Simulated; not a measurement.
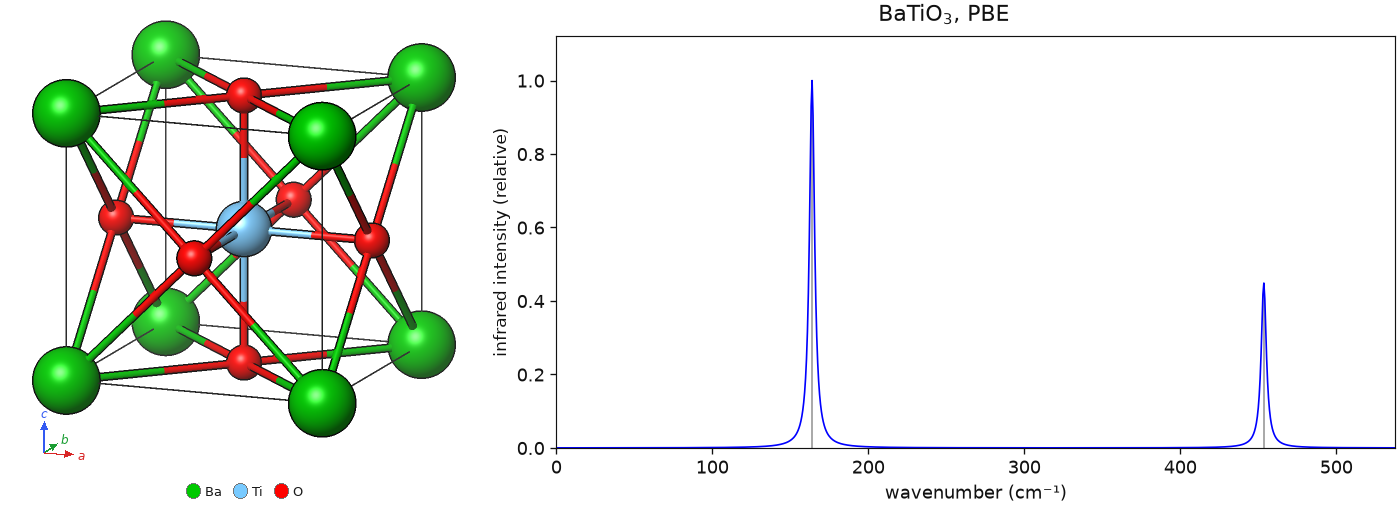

Infrared spectrum of the zone-centre phonons for BaTiO₃, space group Pm-3m (No. 221) (cell built by us, not taken from a database). Lines are broadened by Lorentzians of 4 cm⁻¹ full width; the spectrum is scaled to its strongest line. These are zero-field (TO) frequencies; inactive modes don't show. Modes with imaginary frequency are left out of the spectrum. The conventional cell is drawn beside the plot.

Three modes are imaginary, the softest at 244.0i cm⁻¹, so the structure is dynamically unstable. The strongest infrared line is at 163.9 cm⁻¹, followed by 453.5 (45 % of it).

Calculation: infrared-active and silent optical phonons at the zone centre of an insulator with atoms at rest in the given cell, intensity summed over the level, zero macroscopic field, imaginary frequencies are negative; PAW. Level: PBE, no spin polarisation.

```tsv
setting	value
wave cutoff	420 eV
k mesh	8×8×8
occupations	fixed
pressure	-0.1 GPa
```

The given structure:
```cif
data_structure
_symmetry_space_group_name_H-M 'P 1'
_symmetry_Int_Tables_number 1
_cell_length_a 4.0200
_cell_length_b 4.0200
_cell_length_c 4.0200
_cell_angle_alpha 90.000
_cell_angle_beta 90.000
_cell_angle_gamma 90.000
_cell_volume 64.96
loop_
_atom_site_label
_atom_site_type_symbol
_atom_site_fract_x
_atom_site_fract_y
_atom_site_fract_z
_atom_site_occupancy
Ba1 Ba 0.00000 0.00000 0.00000 1
Ti1 Ti 0.50000 0.50000 0.50000 1
O1 O 0.50000 0.50000 0.00000 1
O2 O 0.50000 0.00000 0.50000 1
O3 O 0.00000 0.50000 0.50000 1
```

Time and hardware: the PBE phonon run behind this took 1.8 min of wall time on 2 threads of virtual AMD Turin (Zen 5), with a peak memory of 1.5 GiB. The command was `dft run input.yaml --threads 2 --pin off --max-ram 6144MiB --backend cpu --events-out ev --progress --plain --runs-dir out`. The host was shared, so the time is rough. The program was a development build.
